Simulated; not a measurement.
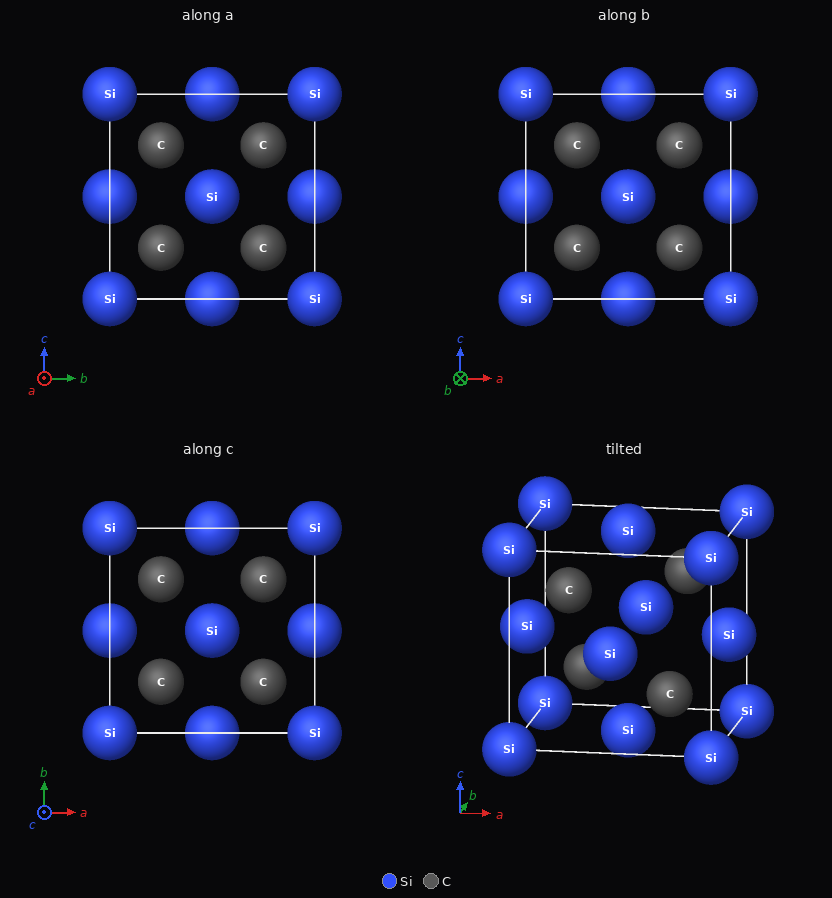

An orthographic spheres-only view of the structure, along the a axis, along the b axis, along the c axis and slightly off an axis. The wireframe shows the conventional unit cell.

Lattice parameters: a = 4.356 Å, b = 4.356 Å, c = 4.356 Å, α = 90.00°, β = 90.00°, γ = 90.00°. Put a along x and b in the xy plane.

> Express the structure as a POSCAR file.

```
Si C
1.0
     4.356    0.000    0.000
     0.000    4.356    0.000
     0.000    0.000    4.356
Si C
4 4
Direct
  0.0000 0.0000 0.0000
  0.0000 0.5000 0.5000
  0.5000 0.0000 0.5000
  0.5000 0.5000 0.0000
  0.2500 0.2500 0.7500
  0.2500 0.7500 0.2500
  0.7500 0.2500 0.2500
  0.7500 0.7500 0.7500
```

It derives from a structure type filled with these elements by a generator (whether the compound takes this form wasn't checked). Earlier steps of the study may have refined or changed the cell and positions. It was run through an electronic-structure code as a DFT input.
